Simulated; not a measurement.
System: IrO.

Input

```
crystal:
  lattice:
    - [2.7725764476, 0.0, 0.0]
    - [0.0, 2.7725764476, 0.0]
    - [0.0, 0.0, 2.7725764476]
  atoms:
    - { symbol: Ir, position: [0.0, 0.0, 0.0], spin: 2.5 }
    - { symbol: O, position: [0.5, 0.5, 0.5] }
basis:
  ecutwfc: 420
kpoints:
  mp_grid: { grid: [16, 16, 16] }
hamiltonian:
  xc: pbesol
  hubbard: { sites: [{ species: Ir, l: d, u_eff: 5.0 }] }
scf:
  occupations: { method: gaussian, width: 0.05 }
output:
  forces: true
  stress: true
  eigenvalues: true
  populations: true
  write_density: true
  write_potential: true
  elf: true
  volumetric_format: npy
magnetization:
  spin_polarized: true
```

Run with:

```sh
dft run input.yaml --threads 1 --pin off --max-ram 2560MiB --backend cpu --events-out ev --progress --plain --runs-dir out
```

Below, planes, directions and counts refer to the conventional cell (a = 2.77 Å, b = 2.77 Å, c = 2.77 Å, α = 90.00°, β = 90.00°, γ = 90.00°).

Space group Pm-3m; started from the CsCl (B2) prototype, which need not be the ambient phase; computed pressure about 35 GPa in this cell; Hubbard U of 5 eV on Ir d only; spin-polarised.

Level of theory: DFT PBEsol+U, scalar-relativistic, plane waves, PAW.

### Predict the valence pseudo-density, electron localisation function and spin density between the atoms.

Ir–O (2.40 Å): the density is about 0.38 e/Å³ at the midpoint; the ELF is about 0.15 at the midpoint (no localised pair shows between them).
The largest spin moments sit on Ir: +2.1 μB in one cell of 2 atoms, with smaller moments on other sites: O (up to +0.46 μB): parallel main moments, as they must be, since the calculation's own cell holds one magnetic site. The cell of the calculation (2 atoms) carries 2.9 μB of net spin moment.

### Does the calculation make it a metal, or give it a gap?

It has no gap at the Fermi level in this calculation; for some compounds with open d or f shells that is a failure of the functional, or of the magnetic order tried, and not a property.

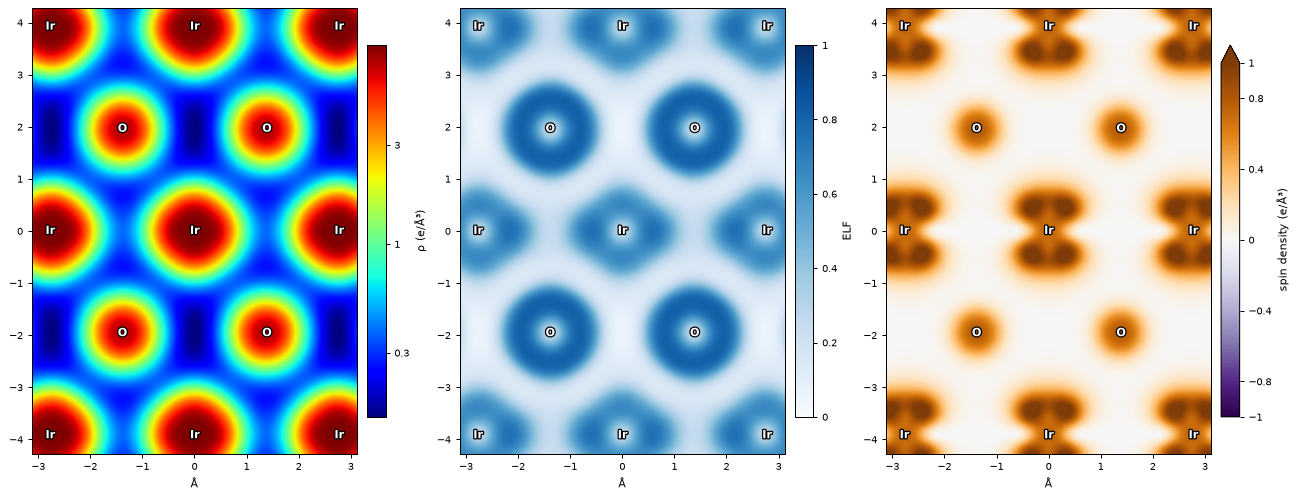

Computed valence pseudo-density, electron localisation function and spin density on the (011̄) plane of the conventional cell, in this order. 

Time and hardware: the PBEsol+U single point behind this (2 atoms in its input) took 60 s of wall time on one thread of Intel Xeon Platinum 8375C (Ice Lake), with a peak memory of 1.2 GiB. The host was shared, and the program was a development build.
